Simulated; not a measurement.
Run report: AlNi, geometry relaxation (part 2 of 2)

AlNi (P6₃/mmc, 4 atoms in the cell); DFT, PBE, PAW with the program's default frozen-core files, scalar-relativistic, no spin polarisation; cutoff 420 eV, 11×11×7 k-mesh, Fermi–Dirac smearing of 0.1 eV. Its volume is 0.55 times that of the source entry. It belongs to a series of runs on one base structure; here: shape and atoms relaxed at 0.55 of the volume.

Geometry of the input (Å; fractional positions):
```
2.9626  0.0000  0.0000
-1.4813  2.5657  0.0000
0.0000  0.0000  4.1170
Ni 0.0000  0.0000  0.0000
Ni 0.0000  0.0000  0.5000
Al 0.3333  0.6667  0.2500
Al 0.6667  0.3333  0.7500
```

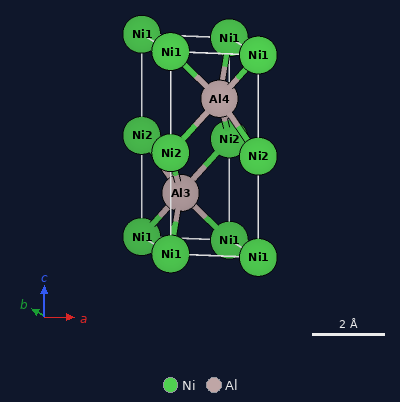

Figure 1. The geometry at step 10 of the log (ball-and-stick view of the cell of the calculation, seen slightly off an axis; atoms are numbered from 1 in the order of the input).

Output, continued
```
relax step  19: F+E_penalty+E_count = -12748.80146681 eV  Δ(F+E_penalty+E_count) = -1.380e-3 eV  max|allowed force component| = 1.995e-17 eV/Å  Δτ_max = 0.0000 Å  P = +191.822 GPa  Ω = 31.294 Å³  energy of the carried Pulay correction = -2.546e-5 eV  fix = [volume]  reactions: volume +191.822 GPa  (6 SCF iters, dr2 threshold 4.00e-7 eV, accepted)
iter 1 solved again at ethr=3.06e-7 eV; its pass at ethr=3.10e-3 eV (dr2=1.28e-4 eV) is discarded
SCF iter   1: F=—  HF=-12748.801645 eV  |F-HF|=—  |Δ(HF+E_count)|=         —  Δρ=2.43e-5  dr2=1.14e-8  ethr=3.06e-7  ⟨swp⟩=3.0  Hψ=12684  notcnv=0
eigensolver tolerance schedule: the retry pair's looser diagonalisation over-reported the residual by 11206.83 of it (diagonalisation noise at an unbounded share of the residual, at the tolerance the schedule requests for it); recorded, not acted on — ethr = c·dr2/N_el stays at c = 1.0e-1
preconditioner: auto → none  [metal: Δε(μ)=0.041 eV  Ē_g=10.046 eV  σ=0.100 eV  W_gap=0.10  n_scr=6 (ndim 8)  ℏωp=33.8 eV  f_vac=0.000  D(μ)=1.20/eV (n_scr^D=4)]
SCF iter   2: F=—  HF=-12748.801483 eV  |F-HF|=—  |Δ(HF+E_count)|=   1.62e-4  Δρ=1.20e-5  dr2=2.02e-9  ethr=7.04e-12  ⟨swp⟩=9.2  Hψ=14799  notcnv=0
iter 3 did not close the SCF: its close was put off for the readings that it lacked (scf_convergence_deferred on its scf_iter line)
SCF iter   3: F=-12748.801483 eV  HF=-12748.801483 eV  |F-HF|=6.58e-9  |Δ(HF+E_count)|=   3.68e-8  Δρ=4.91e-6  dr2=5.38e-10  ethr=4.80e-12  ⟨swp⟩=2.0  Hψ=2423  notcnv=0
iter 4 did not close the SCF: its close was put off for the readings that it lacked (scf_convergence_deferred on its scf_iter line)
SCF iter   4: F=-12748.801483 eV  HF=-12748.801483 eV  |F-HF|=2.91e-11  |Δ(HF+E_count)|=   6.62e-9  Δρ=6.95e-7  dr2=3.73e-11  ethr=1.28e-12  ⟨swp⟩=2.2  Hψ=2493  notcnv=0
iter 5 did not close the SCF: its close was put off for the readings that it lacked (scf_convergence_deferred on its scf_iter line)
SCF iter   5: F=-12748.801483 eV  HF=-12748.801483 eV  |F-HF|=7.28e-12  |Δ(HF+E_count)|=  7.28e-11  Δρ=1.22e-7  dr2=2.01e-12  ethr=1.00e-12  ⟨swp⟩=1.0  Hψ=1664  notcnv=0
iter 6 did not close the SCF: its close was put off for the readings that it lacked (scf_convergence_deferred on its scf_iter line)
SCF iter   6: F=-12748.801483 eV  HF=-12748.801483 eV  |F-HF|=1.82e-12  |Δ(HF+E_count)|=  1.82e-12  Δρ=3.09e-8  dr2=1.42e-13  ethr=1.00e-12  ⟨swp⟩=1.0  Hψ=1664  notcnv=0
SCF iter   7: F=-12748.801483 eV  HF=-12748.801483 eV  |F-HF|=3.64e-12  |Δ(HF+E_count)|=    0.00e0  Δρ=1.38e-8  dr2=2.94e-14  ethr=1.00e-12  ⟨swp⟩=3.6  Hψ=6312  notcnv=0
SCF 20 converged in 7 iterations: F = -12748.801483 eV  dr2 = 2.94e-14
relax step  20: F+E_penalty+E_count = -12748.80148277 eV  Δ(F+E_penalty+E_count) = -1.596e-5 eV  max|allowed force component| = 1.908e-17 eV/Å  Δτ_max = 0.0000 Å  P = +191.824 GPa  Ω = 31.294 Å³  fix = [volume]  reactions: volume +191.824 GPa  stress off target by 1.29e-1 GPa on what of the cell is left free  SCF on the basis re-selected at this cell (its energy is not comparable with the rows above)  (7 SCF iters)
basis re-selected at this cell: Δ(F+E_penalty+E_count) = -1.596e-5 eV, ΔP = +0.003 GPa vs the last step (what re-selecting the basis moved, of the pressure what is left beyond the Pulay correction that the steps carried, after the strain that the cell walked since its last selection, with what the two solves' SCF thresholds leave and, on support functions, any second-order correction that the steps lacked; it is no measure of the basis error at this ecutwfc). This SCF's stress stands 1.29e-1 GPa from its target on what of the cell is left free (relax.cell.stress_tol is 4.30e-1 GPa) and its largest allowed force component is 1.91e-17 eV/Å (relax.f_tol is 5.00e-3 eV/Å): within both
SCF converged after 7 iterations
Free energy (F): -12748.801483 eV
Harris-Foulkes:  -12748.801483 eV  (|F-HF|=3.64e-12)
Internal energy: -12748.760855 eV  (E = F + TS)
E sigma→0 (E₀):  -12748.781169 eV
Entropy (-TS):   -0.040628 eV (-10.157 meV/atom)
Fermi energy:    22.808060 eV
--- Per-component energies (eV) ---
  E_band       = -358.101042
  E_kinetic    = 663.900227
  E_local      = -8159.915640  (includes V_loc(G=0)·N_el)
  E_nonlocal   = 1300.810759
  E_hartree    = 3601.094889
  E_xc         = -269.152216
  E_vxc        = -302.911486  (∫ρ·V_xc dr)
  E_paw        = -4199.187291  (= ΣΔE_a)
  E_vpaw       = -1062.175505  (= ΣTr[D̂ρ^β])
  E_aug_tail   = 0.000810  (compensation charges beyond the density's cutoff)
  E_ewald      = -5686.312393
  E_smearing   = -0.040628  (= −TS)
  E_closure    = 0.000000  (closes the sum)
  Σ components = -12748.801483   (vs F -12748.801483, Δ=0.00e0)
--- Forces (eV/Å), atoms counted from 1 ---
  atom   1  Ni    -0.00000000     0.00000000     0.00000000
  atom   2  Ni     0.00000000     0.00000000     0.00000000
  atom   3  Al    -0.00000000    -0.00000000     0.00000000
  atom   4  Al     0.00000000     0.00000000    -0.00000000
  max |Σ_I F_I| component: 2.31e-18 eV/Å
--- Stress (GPa, compression-positive) ---
      191.759922      -0.000000      -0.000000
       -0.000000     191.759922      -0.000000
       -0.000000      -0.000000     191.953438
  P = ⅓ Tr σ = 191.8244 GPa (1918.244 kbar)
--- Band table (eV; the first three rows and the last of 64) ---
  k-point 0: bands = ["-81.5516", "-81.5514", "-42.2929", "-42.2854", "-41.6461", "-41.6461", "-41.6460", "-41.6460", "8.1265", "10.6853", "12.3728", "16.1812", "18.3469", "19.4933", "19.4933", "19.5032", "19.5032", "19.8895", "20.4758", "20.4758", "20.5946", "20.5946", "26.6460", "33.2930", "38.9818", "38.9818"]
  k-point 1: bands = ["-81.5516", "-81.5514", "-42.2925", "-42.2858", "-41.6461", "-41.6461", "-41.6460", "-41.6460", "8.1965", "10.3561", "12.7754", "16.0818", "18.3661", "19.4939", "19.4939", "19.5028", "19.5028", "19.6904", "20.4815", "20.4815", "20.5886", "20.5886", "27.0070", "32.8908", "39.0433", "39.0433"]
  k-point 2: bands = ["-81.5516", "-81.5514", "-42.2915", "-42.2868", "-41.6461", "-41.6461", "-41.6460", "-41.6460", "8.4049", "9.7691", "13.5692", "15.7616", "18.4332", "19.2554", "19.4954", "19.4954", "19.5016", "19.5016", "20.4976", "20.4976", "20.5717", "20.5717", "27.9433", "31.8760", "39.2196", "39.2196"]
  k-point 63: bands = ["-81.4857", "-81.4856", "-42.2284", "-42.2282", "-41.9497", "-41.9495", "-41.8748", "-41.8748", "16.4264", "16.6008", "16.9892", "17.2492", "17.7039", "17.9524", "18.1877", "18.2823", "18.2850", "18.4273", "22.4485", "23.0070", "23.2368", "23.6089", "26.1011", "26.4216", "28.7444", "29.0283"]
--- Relaxed structure (17 steps of the walk, 17 accepted, 3 SCFs on fresh bases) ---
  F+E_penalty+E_count = -12748.80148277 eV   max|allowed force component| = 1.908e-17 eV/Å   (the final SCF, on the basis selected at the relaxed cell)
  cell:  # Å, volume = 31.2943 Å³
    - [2.312316637288827, 2.2530882712184737e-11, 0.0]
    - [-1.156158318663926, 2.002524949474267, 0.0]
    - [0.0, 0.0, 6.758330695956145]
  atoms:
    - { symbol: Ni, position: [-1.4745708595646525e-35, 1.7490486152969038e-34, -4.847416722501744e-50] }
    - { symbol: Ni, position: [-1.5059257295836532e-35, 1.8096471144018872e-34, 0.49999999999999994] }
    - { symbol: Al, position: [0.3333333333333333, 0.6666666666666666, 0.24999999999999997] }
    - { symbol: Al, position: [0.6666666666666665, 0.33333333333333326, 0.7499999999999999] }
```

File rho_z.tsv
```
# z_ang	rho[e/angstrom^3]
# format = dft-planar-average/11
# lattice	2.312316637	0.000000000	0.000000000
# lattice	-1.156158319	2.002524949	0.000000000
# lattice	0.000000000	0.000000000	6.758330696
# sites	4
# site	28	-0.000000000	0.000000000	-0.000000000
# site	28	-0.000000000	0.000000000	3.379165348
# site	13	-0.000000000	1.335016633	1.689582674
# site	13	1.156158319	0.667508317	5.068748022
0.000000	5.335930e0
0.140799	4.598257e0
0.281597	3.044854e0
0.422396	1.722224e0
0.563194	9.794148e-1
0.703993	6.440540e-1
0.844791	5.048346e-1
0.985590	4.381222e-1
1.126388	3.890159e-1
1.267187	3.489126e-1
1.407986	3.190585e-1
1.548784	3.010244e-1
1.689583	2.949049e-1
1.830381	3.010244e-1
1.971180	3.190585e-1
2.111978	3.489126e-1
2.252777	3.890159e-1
2.393575	4.381222e-1
2.534374	5.048346e-1
2.675173	6.440540e-1
2.815971	9.794148e-1
2.956770	1.722224e0
3.097568	3.044854e0
3.238367	4.598257e0
3.379165	5.335930e0
3.519964	4.598257e0
3.660762	3.044854e0
3.801561	1.722224e0
3.942360	9.794148e-1
4.083158	6.440540e-1
4.223957	5.048346e-1
4.364755	4.381222e-1
4.505554	3.890159e-1
4.646352	3.489126e-1
4.787151	3.190585e-1
4.927949	3.010244e-1
5.068748	2.949049e-1
5.209547	3.010244e-1
5.350345	3.190585e-1
5.491144	3.489126e-1
5.631942	3.890159e-1
5.772741	4.381222e-1
5.913539	5.048346e-1
6.054338	6.440540e-1
6.195136	9.794148e-1
6.335935	1.722224e0
6.476734	3.044854e0
6.617532	4.598257e0
```

Trajectory as extended XYZ (Å, eV, eV/Å), 20 frames, from step=1 to step=20
```
4
Lattice="2.9626 0.0000 0.0000 -1.4813 2.5657 0.0000 0.0000 0.0000 4.1170" Properties=species:S:1:pos:R:3:forces:R:3 step=1 energy=-12743.57385 pressure_GPa=255.26
Ni    0.0000    0.0000    0.0000    0.0000   0.0000   0.0000
Ni    0.0000    0.0000    2.0585    0.0000   0.0000   0.0000
Al    0.0000    1.7105    1.0292    0.0000   0.0000   0.0000
Al    1.4813    0.8552    3.0877    0.0000   0.0000   0.0000
4
Lattice="2.9070 0.0000 0.0000 -1.4535 2.5175 0.0000 0.0000 0.0000 4.2762" Properties=species:S:1:pos:R:3:forces:R:3 step=2 energy=-12743.92419 pressure_GPa=249.28
Ni    0.0000    0.0000    0.0000    0.0000   0.0000   0.0000
Ni    0.0000    0.0000    2.1381    0.0000   0.0000   0.0000
Al    0.0000    1.6783    1.0690    0.0000   0.0000   0.0000
Al    1.4535    0.8392    3.2071    0.0000   0.0000   0.0000
4
Lattice="2.8391 0.0000 0.0000 -1.4196 2.4588 0.0000 0.0000 0.0000 4.4830" Properties=species:S:1:pos:R:3:forces:R:3 step=3 energy=-12744.20027 pressure_GPa=242.77
Ni    0.0000    0.0000    0.0000    0.0000   0.0000   0.0000
Ni    0.0000    0.0000    2.2415    0.0000   0.0000   0.0000
Al    0.0000    1.6392    1.1207    0.0000   0.0000   0.0000
Al    1.4196    0.8196    3.3622    0.0000   0.0000   0.0000
4
Lattice="2.7745 0.0000 0.0000 -1.3873 2.4028 0.0000 0.0000 0.0000 4.6942" Properties=species:S:1:pos:R:3:forces:R:3 step=4 energy=-12744.41197 pressure_GPa=237.05
Ni    0.0000    0.0000    0.0000    0.0000   0.0000   0.0000
Ni    0.0000    0.0000    2.3471    0.0000   0.0000   0.0000
Al    0.0000    1.6019    1.1736    0.0000   0.0000   0.0000
Al    1.3873    0.8009    3.5207    0.0000   0.0000   0.0000
4
Lattice="2.7129 0.0000 0.0000 -1.3565 2.3495 0.0000 0.0000 0.0000 4.9097" Properties=species:S:1:pos:R:3:forces:R:3 step=5 energy=-12744.70562 pressure_GPa=229.94
Ni    0.0000    0.0000    0.0000    0.0000   0.0000   0.0000
Ni    0.0000    0.0000    2.4549    0.0000   0.0000   0.0000
Al    0.0000    1.5663    1.2274    0.0000   0.0000   0.0000
Al    1.3565    0.7832    3.6823    0.0000   0.0000   0.0000
4
Lattice="2.6543 0.0000 0.0000 -1.3271 2.2986 0.0000 0.0000 0.0000 5.1292" Properties=species:S:1:pos:R:3:forces:R:3 step=6 energy=-12745.03110 pressure_GPa=221.43
Ni    0.0000    0.0000    0.0000    0.0000   0.0000   0.0000
Ni    0.0000    0.0000    2.5646    0.0000   0.0000   0.0000
Al    0.0000    1.5324    1.2823    0.0000   0.0000   0.0000
Al    1.3271    0.7662    3.8469    0.0000   0.0000   0.0000
4
Lattice="2.5983 0.0000 0.0000 -1.2991 2.2502 0.0000 0.0000 0.0000 5.3525" Properties=species:S:1:pos:R:3:forces:R:3 step=7 energy=-12745.38243 pressure_GPa=209.80
Ni    0.0000    0.0000    0.0000    0.0000   0.0000   0.0000
Ni    0.0000    0.0000    2.6763    0.0000   0.0000   0.0000
Al    0.0000    1.5001    1.3381    0.0000   0.0000   0.0000
Al    1.2991    0.7501    4.0144    0.0000   0.0000   0.0000
4
Lattice="2.5449 0.0000 0.0000 -1.2725 2.2040 0.0000 0.0000 0.0000 5.5794" Properties=species:S:1:pos:R:3:forces:R:3 step=8 energy=-12745.65927 pressure_GPa=194.91
Ni    0.0000    0.0000    0.0000    0.0000   0.0000   0.0000
Ni    0.0000    0.0000    2.7897    0.0000   0.0000   0.0000
Al    0.0000    1.4693    1.3948    0.0000   0.0000   0.0000
Al    1.2725    0.7347    4.1845    0.0000   0.0000   0.0000
4
Lattice="2.4940 0.0000 0.0000 -1.2470 2.1598 0.0000 0.0000 0.0000 5.8096" Properties=species:S:1:pos:R:3:forces:R:3 step=9 energy=-12745.75709 pressure_GPa=175.82
Ni    0.0000    0.0000    0.0000    0.0000   0.0000   0.0000
Ni    0.0000    0.0000    2.9048    0.0000   0.0000   0.0000
Al    0.0000    1.4399    1.4524    0.0000   0.0000   0.0000
Al    1.2470    0.7199    4.3572    0.0000   0.0000   0.0000
4
Lattice="2.4996 0.0000 0.0000 -1.2498 2.1647 0.0000 0.0000 0.0000 5.7835" Properties=species:S:1:pos:R:3:forces:R:3 step=10 energy=-12745.75835 pressure_GPa=178.20
Ni    0.0000    0.0000    0.0000    0.0000   0.0000   0.0000
Ni    0.0000    0.0000    2.8917    0.0000   0.0000   0.0000
Al    0.0000    1.4432    1.4459    0.0000   0.0000   0.0000
Al    1.2498    0.7216    4.3376    0.0000   0.0000   0.0000
4
Lattice="2.4986 0.0000 0.0000 -1.2493 2.1639 0.0000 0.0000 0.0000 5.7880" Properties=species:S:1:pos:R:3:forces:R:3 step=11 energy=-12745.75839 pressure_GPa=177.79
Ni    0.0000    0.0000    0.0000    0.0000   0.0000   0.0000
Ni    0.0000    0.0000    2.8940    0.0000   0.0000   0.0000
Al    0.0000    1.4426    1.4470    0.0000   0.0000   0.0000
Al    1.2493    0.7213    4.3410    0.0000   0.0000   0.0000
4
Lattice="2.4986 0.0000 0.0000 -1.2493 2.1639 0.0000 0.0000 0.0000 5.7880" Properties=species:S:1:pos:R:3:forces:R:3 step=12 energy=-12747.00046 pressure_GPa=210.04
Ni    0.0000    0.0000    0.0000    0.0000   0.0000   0.0000
Ni    0.0000    0.0000    2.8940    0.0000   0.0000   0.0000
Al    0.0000    1.4426    1.4470    0.0000   0.0000   0.0000
Al    1.2493    0.7213    4.3410    0.0000   0.0000   0.0000
4
Lattice="2.4486 0.0000 0.0000 -1.2243 2.1205 0.0000 0.0000 0.0000 6.0272" Properties=species:S:1:pos:R:3:forces:R:3 step=13 energy=-12747.68801 pressure_GPa=203.70
Ni    0.0000    0.0000    0.0000    0.0000   0.0000   0.0000
Ni    0.0000    0.0000    3.0136    0.0000   0.0000   0.0000
Al    0.0000    1.4137    1.5068    0.0000   0.0000   0.0000
Al    1.2243    0.7068    4.5204    0.0000   0.0000   0.0000
4
Lattice="2.4019 0.0000 0.0000 -1.2010 2.0801 0.0000 0.0000 0.0000 6.2634" Properties=species:S:1:pos:R:3:forces:R:3 step=14 energy=-12748.26776 pressure_GPa=198.12
Ni    0.0000    0.0000    0.0000    0.0000   0.0000   0.0000
Ni    0.0000    0.0000    3.1317    0.0000   0.0000   0.0000
Al    0.0000    1.3868    1.5659    0.0000   0.0000   0.0000
Al    1.2010    0.6934    4.6976    0.0000   0.0000   0.0000
4
Lattice="2.3574 0.0000 0.0000 -1.1787 2.0415 0.0000 0.0000 0.0000 6.5025" Properties=species:S:1:pos:R:3:forces:R:3 step=15 energy=-12748.64378 pressure_GPa=193.50
Ni    0.0000    0.0000    0.0000    0.0000   0.0000   0.0000
Ni    0.0000    0.0000    3.2513    0.0000   0.0000   0.0000
Al    0.0000    1.3610    1.6256    0.0000   0.0000   0.0000
Al    1.1787    0.6805    4.8769    0.0000   0.0000   0.0000
4
Lattice="2.3292 0.0000 0.0000 -1.1646 2.0172 0.0000 0.0000 0.0000 6.6605" Properties=species:S:1:pos:R:3:forces:R:3 step=16 energy=-12748.75336 pressure_GPa=191.13
Ni    0.0000    0.0000    0.0000    0.0000   0.0000   0.0000
Ni    0.0000    0.0000    3.3303    0.0000   0.0000   0.0000
Al    0.0000    1.3448    1.6651    0.0000   0.0000   0.0000
Al    1.1646    0.6724    4.9954    0.0000   0.0000   0.0000
4
Lattice="2.3164 0.0000 0.0000 -1.1582 2.0061 0.0000 0.0000 0.0000 6.7344" Properties=species:S:1:pos:R:3:forces:R:3 step=17 energy=-12748.76510 pressure_GPa=190.20
Ni    0.0000    0.0000    0.0000    0.0000   0.0000   0.0000
Ni    0.0000    0.0000    3.3672    0.0000   0.0000   0.0000
Al    0.0000    1.3374    1.6836    0.0000   0.0000   0.0000
Al    1.1582    0.6687    5.0508    0.0000   0.0000   0.0000
4
Lattice="2.3164 0.0000 0.0000 -1.1582 2.0061 0.0000 0.0000 0.0000 6.7344" Properties=species:S:1:pos:R:3:forces:R:3 step=18 energy=-12748.80009 pressure_GPa=191.97
Ni    0.0000    0.0000    0.0000    0.0000   0.0000   0.0000
Ni    0.0000    0.0000    3.3672    0.0000   0.0000   0.0000
Al    0.0000    1.3374    1.6836    0.0000   0.0000   0.0000
Al    1.1582    0.6687    5.0508    0.0000   0.0000   0.0000
4
Lattice="2.3123 0.0000 0.0000 -1.1562 2.0025 0.0000 0.0000 0.0000 6.7583" Properties=species:S:1:pos:R:3:forces:R:3 step=19 energy=-12748.80147 pressure_GPa=191.82
Ni    0.0000    0.0000    0.0000    0.0000   0.0000   0.0000
Ni    0.0000    0.0000    3.3792    0.0000   0.0000   0.0000
Al    0.0000    1.3350    1.6896    0.0000   0.0000   0.0000
Al    1.1562    0.6675    5.0687    0.0000   0.0000   0.0000
4
Lattice="2.3123 0.0000 0.0000 -1.1562 2.0025 0.0000 0.0000 0.0000 6.7583" Properties=species:S:1:pos:R:3:forces:R:3 step=20 energy=-12748.80148 pressure_GPa=191.82
Ni    0.0000    0.0000    0.0000    0.0000   0.0000   0.0000
Ni    0.0000    0.0000    3.3792    0.0000   0.0000   0.0000
Al    0.0000    1.3350    1.6896    0.0000   0.0000   0.0000
Al    1.1562    0.6675    5.0687    0.0000   0.0000   0.0000
```

Results in brief

- outcome: converged
- space group (tolerance 0.01 Å): P6₃/mmc (194)
- electrons treated: 42
- free energy: −12748.8015 eV
- Fermi energy: 22.808 eV
- pressure: 191.82 GPa
- final volume: 31.29 Å³
- largest force (length of the vector) at the end: under 0.001 eV/Å
- final cell: a = 2.312 Å, b = 2.312 Å, c = 6.758 Å, α = 90.00°, β = 90.00°, γ = 120.00°
- hardware: 1 thread of AMD EPYC (Zen 3), 64 GiB of memory available, shared host
- wall time: 80 s
- peak memory: 0.39 GiB

Notes

The run has no spin polarisation, so a magnetic state may lie lower. The cell is under a pressure of 192 GPa at this level, so it is not at its volume of zero pressure.
